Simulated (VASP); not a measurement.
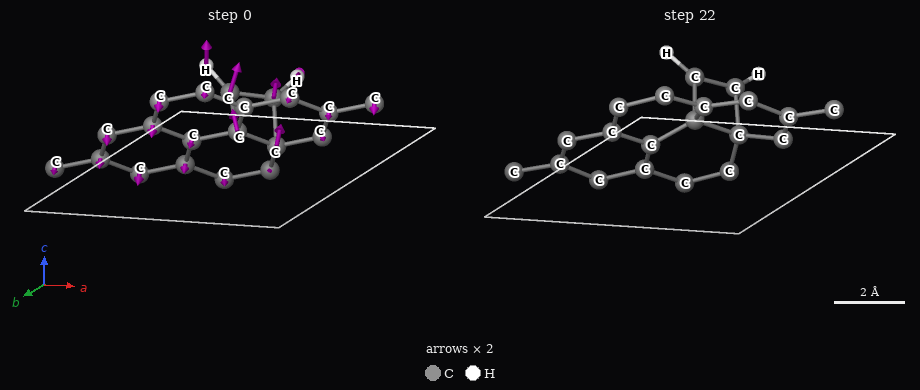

The structure of a slab of composition HC$_{10}$ before (left) and after (right) a relaxation, at one scale. The purple arrows give the displacements, magnified 2 times.

A ball-and-stick model of the cell of the calculation, outlined in the plane, without the vacuum (origin shifted), seen from a free direction.

The run lets the atoms move in a fixed cell.

Method: Kohn-Sham DFT of a periodic cell, PBE, VASP PAW PBE potentials, recommended in VASP 6.6.1.

Input
```
PREC = Accurate
ENCUT = 520
EDIFF = 1E-7
ISMEAR = -1
SIGMA = 0.05
LREAL = Auto
LASPH = True
NELM = 100
ALGO = Fast
ISIF = 2
LWAVE = False
LCHARG = False
GGA = PE
IBRION = 2
NSW = 45
EDIFFG = -0.08
```

Launched with:
```bash
cat potpaw_PBE.64/C/POTCAR potpaw_PBE.64/H/POTCAR > POTCAR
mpirun -np 1 vasp_std > vasp.out
```

What changed between the two?

Answer. The run was cut off at its time limit before the relaxation converged, so the last structure is only a point on the way. The largest moves relative to the structure's centre, 0.47 Å, are those of C and H atoms. Largest moves by element: C 0.47 Å, H 0.46 Å. The lattice vectors keep their values. Some distances before and after: C–C 1.902 → 2.412 Å, C–C 1.424 → 1.564 Å, C–C 1.635 → 1.533 Å, C–C 1.424 → 1.488 Å. Bond angles that change, for instance: C–C–C 76.6° → 106.1°, C–C–C 91.7° → 111.1°, C–C–C 92.5° → 107.2°. The energy falls by 3.083 eV per cell of the calculation in 22 geometry steps. The largest force component goes from 3.3 to 0.61 eV/Å. At step 1 the optimiser overshot: the energy rose above the start, and later steps came back.

Cost: the PBE relaxation behind this (22 atoms in its input) was stopped at its time limit after 64 min of wall time on one MPI rank of Intel Xeon Platinum 8488C (Sapphire Rapids). The host was shared with other jobs, which can slow a run.
